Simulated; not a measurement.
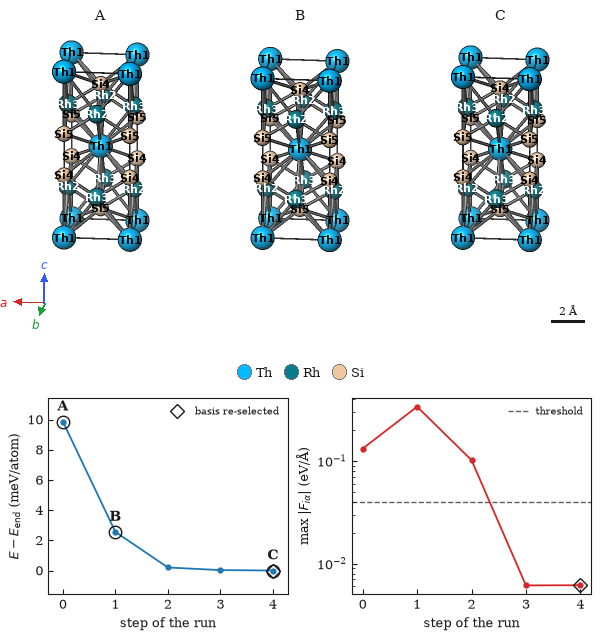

Frames of a relaxation of a crystal of ThSi$_{2}$Rh$_{2}$ (built on the ThCr2Si2 type) (coarse preliminary run), marked on the history of the run. The picture is a ball-and-stick view of the conventional cell (2 times the calculation's cell), seen from a free direction. Lengths and directions refer to the drawn axes.

The calculation used DFT PBEsol, scalar-relativistic, plane waves, PAW. Set-up: plane-wave cutoff 420 eV; k-point mesh 6 × 6 × 6; occupations gaussian; smearing width 0.05 eV; no spin polarisation; cell relaxed at fixed volume; force threshold 0.04 eV/Å; at most 40 steps.

**Describe the path.**

The largest moves relative to the cell, 0.009 Å, are those of Si4 and Si5. Si5 goes along −c. Th and Rh stay in place. The drawn cell changes at constant volume: a = b 4.122 → 4.185 Å (+1.5 %), c 10.795 → 10.470 Å (−3.0 %). Some distances before and after: Th1–Si4 4.037 → 3.925 Å, Th1–Rh2 3.396 → 3.351 Å, Th1–Si4 (another image) 3.216 → 3.236 Å, Rh2–Si4 2.458 → 2.468 Å. The space group stays I4/mmm (No. 139). After 3 accepted moves (4 points after the start) the energy has fallen by 9.9 meV per atom. The largest force component goes from 0.13 to 0.0062 eV/Å. The pressure goes from −13.08 to −13.63 GPa. At 1 point the geometry stayed and the basis and grid were re-selected for the new cell (energy shift of less than 0.05 meV per atom at most each time). Energy changes below include the shifts from bases selected anew. From step 0 to 1: Si atoms move most (0.02 Å), energy −7.3 meV per atom. From step 1 to 4: Si atoms move most (0.03 Å), energy −2.6 meV per atom.

Time and hardware: the PBEsol fixed-volume relaxation behind this (5 atoms in its input) took 13 s on 4 threads of Intel Xeon Platinum 8175M (Skylake/Cascade Lake), with a peak memory of 0.54 GiB. The command was `dft run input.yaml --threads 4 --pin off --max-ram 8192MiB --backend cpu --events-out ev --progress --plain --runs-dir out`. The host was shared, and the program was a development build.
